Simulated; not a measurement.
Input of the run:

```
crystal:
  lattice:
    - [3.817102, -0.081928, 0.035739]
    - [-0.081928, 3.926215, 0.003943]
    - [0.082436, 0.009095, 8.758699]
  atoms:
    - { symbol: O, position: [0.510875, 0.993696, 0.839008] }
    - { symbol: O, position: [0.009029, 0.498313, 0.838749] }
    - { symbol: O, position: [0.504728, 0.996458, 0.159856] }
    - { symbol: O, position: [0.002846, 0.496579, 0.158114] }
    - { symbol: Cl, position: [0.99295, 0.001111, 0.502102] }
    - { symbol: Bi, position: [0.510114, 0.504745, 0.717615] }
    - { symbol: Bi, position: [0.498669, 0.493846, 0.280739] }
    - { symbol: Dy, position: [0.007371, 0.992481, 0.002167] }
kpoints:
  mp_grid: { grid: [5, 5, 2], shift: [0.5, 0.0, 0.5] }
magnetization:
  spin_polarized: false
scf:
  occupations: { method: gaussian, width: 0.0206 }
  lower_state_search: "off"
  max_iter: 200
hamiltonian:
  pseudopotentials: { kind: paw }
  xc: r2scan
basis:
  ecutwfc: 500
  fft_grid_basis: typed
output:
  forces: true
  stress: true
  eigenvalues: true
  populations: true
  elf: true
  write_potential: true
  volumetric_format: npy
  dos:
    e_range: [-12, 8]
    de: 0.05
    projected: { site_lists: { Bi: [Bi], Cl: [Cl], Dy: [Dy], O: [O] } }
checkpoint:
  read: saved_state
```

What does the calculation give for the electronic structure?

It is a metal. The density of states at the Fermi level isn't well fixed here: it changes fast, and within 0.3 eV it runs from 0 to 24 per eV and cell. Over the range shown, the centre of the Dy 4f weight lies 1.1 eV below the Fermi level, and about 65 % of the shell is filled. The tallest peak in the window is at 0.1 eV; by projected weight it is Dy 4f almost alone.

The open f shell carries no moment in this run, so this isn't likely the ground state. This magnetic state lies 658 meV an atom above the lowest one found. The atoms aren't at rest in this cell (largest force 0.7 eV/Å), so the relaxed material can differ. Spin-orbit coupling is left out, which matters for Bi and Dy.

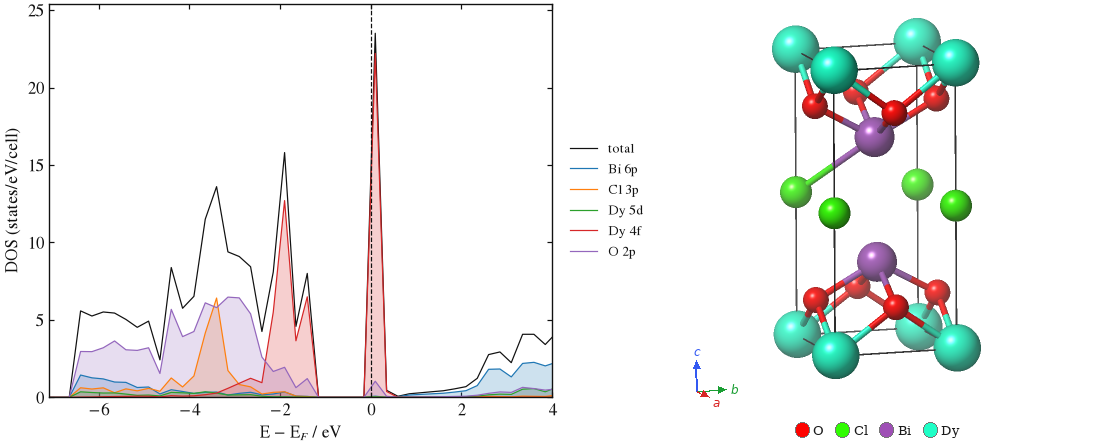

Density of states, beside the structure. Energies are counted from the Fermi level. The partial curves are projected on Löwdin-orthogonalised atomic shells.

The run behind this (8 atoms in its input) took 2.5 min (wall time) on one thread (processor not recorded). The program was a development build.
